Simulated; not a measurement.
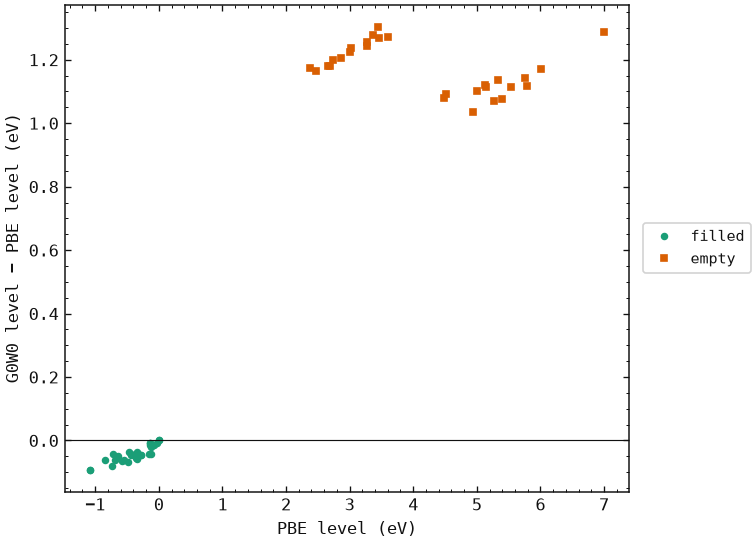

Change of each level from PBE to G0W0 against its PBE energy, both sets counted from their own valence top.

System: CdI2-type CdI2, space group P-3m1 (No. 164), 3 atoms in the cell, relaxed with r2SCAN+rVV10; a = 4.247 Å, c = 6.895 Å (hexagonal axes). Starting point: PBE, built-in PAW set, no spin polarisation, no spin-orbit coupling, 6×6×2 k mesh, 420 eV cutoff, fixed occupations. Many-body step: G0W0 with empty bands 321, screening cutoff 120 eV and frequency treatment contour deformation.

> By how much does the gap open?

Over the k points that were corrected, the smallest gap goes from 2.38 eV in PBE (A to L) to 3.55 eV in G0W0 (A to L), a change of +1.17 eV (+49 %).

> Is the correction a rigid shift of the empty levels?

Counted from the valence top, the lowest empty level moves by +1.16 eV at Γ, +1.17 eV at L and +1.27 eV at A; over the 14 points that were corrected the shifts run from +1.16 to +1.30 eV: a spread of 0.14 eV on a mean of 1.23 eV, so one scissor shift describes this level well. Only two empty levels a point were corrected, so a higher one could drop under them. The top filled level also moves against the valence top, by −0.09 eV at K.

> What are the quasiparticle weights at the band edges?

The quasiparticle weight (renormalisation factor) lies between 0.75 and 0.81 for the top filled and first empty levels.

| k point | PBE direct gap (eV) | G0W0 direct gap (eV) |
| --- | --- | --- |
| Γ | 2.62 | 3.79 |
| L | 2.81 | 4.03 |
| A | 3.60 | 4.87 |

The k mesh is coarse (spacing up to 0.46 Å⁻¹), so the values aren't converged. The filled d shell of Cd makes GW gaps converge slowly, so they lie under their value at the basis limit. Spin-orbit coupling is left out, which matters for I. The cell was built by a generator and needn't be a form met in nature. Bands, cutoffs and mesh are finite, so these values aren't at the basis limit.

Timing: the run behind this (3 atoms in its input) took 6.5 min of wall time on 2 threads of Arm Neoverse V1, with a peak memory of 0.81 GiB. Command: `dft run input.yaml --threads 2 --pin off --max-ram 2211MiB --backend cpu --events-out ev --progress --plain --runs-dir out`. The host was shared, and the program was a development build.
